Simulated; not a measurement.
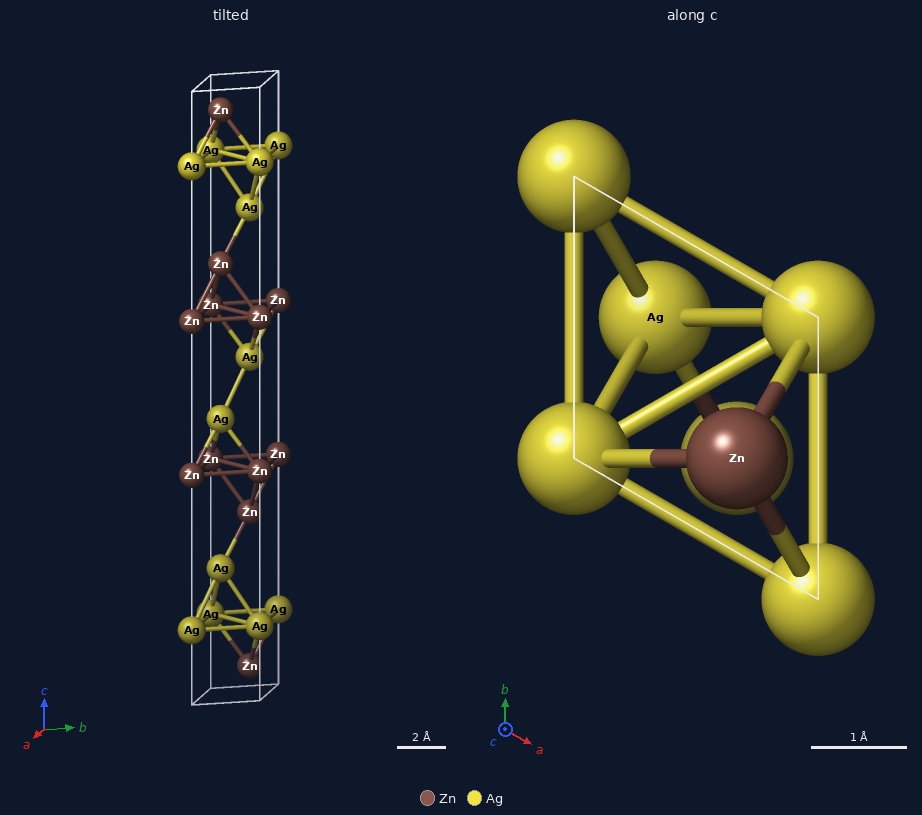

Crystal structure, ball-and-stick style, seen slightly off an axis and along the c axis. Lines trace the edges of the conventional unit cell. Cell: a = 2.97 Å, b = 2.97 Å, c = 26.81 Å, α = 90.00°, β = 90.00°, γ = 120.00°.

The picture shows a generated cell, made by putting these elements into a known structure type (the compound may or may not exist in this form); the geometry isn't optimised. It went into a calculation with the program.

Question: What structure is drawn here?

Answer: Chemical formula ZnAg. Space group R-3m (No. 166), lattice rhombohedral (trigonal R). Counting shared atoms by their share gives 6 Zn, 6 Ag, or 12 atoms. Counting contacts within bonding distance, the coordination numbers are Zn 12 and Ag 12.

Setup: DFT, PAW plane waves, r2SCAN, spin-orbit; a basis cut at 500 eV, k-points about 0.25 Å⁻¹ apart, Fermi-Dirac smearing of 0.1 eV, no moments seeded, so the run stays non-magnetic, spinor wavefunctions.

Question: Predict the gap.

Answer: A metal: bands cross the Fermi level.

Question: What are the atomic charges by Bader's partition?

Answer: Zn +0.11 e; Ag -0.11 e.

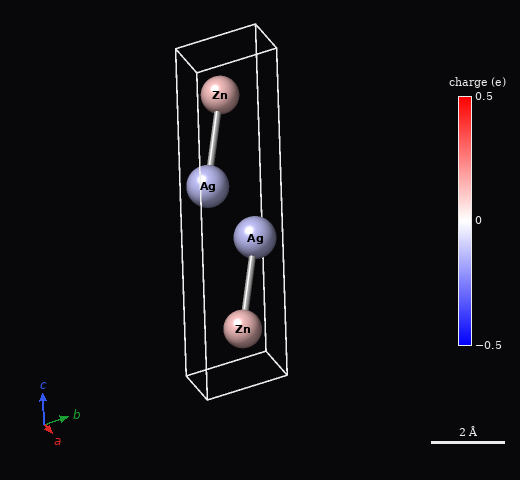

The atoms coloured by those charges. The run's cell of 4 atoms is drawn, so axes and origin can differ from the first picture.

Question: Can this geometry be taken as optimised?

Answer: No. The largest force is 0.22 eV/Å, on Zn. The pressure is -5.4 GPa, so the cell would contract.

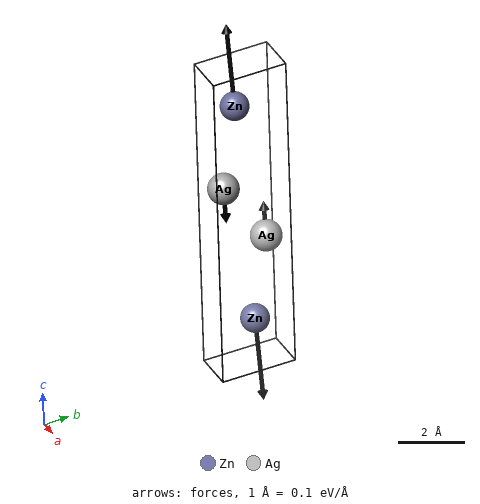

The forces as arrows. The run's cell of 4 atoms is drawn, so axes and origin can differ from the first picture.

Time and hardware: the run behind this (4 atoms in its input) took 3.4 min on 2 threads (processor not recorded). The program was a development build.
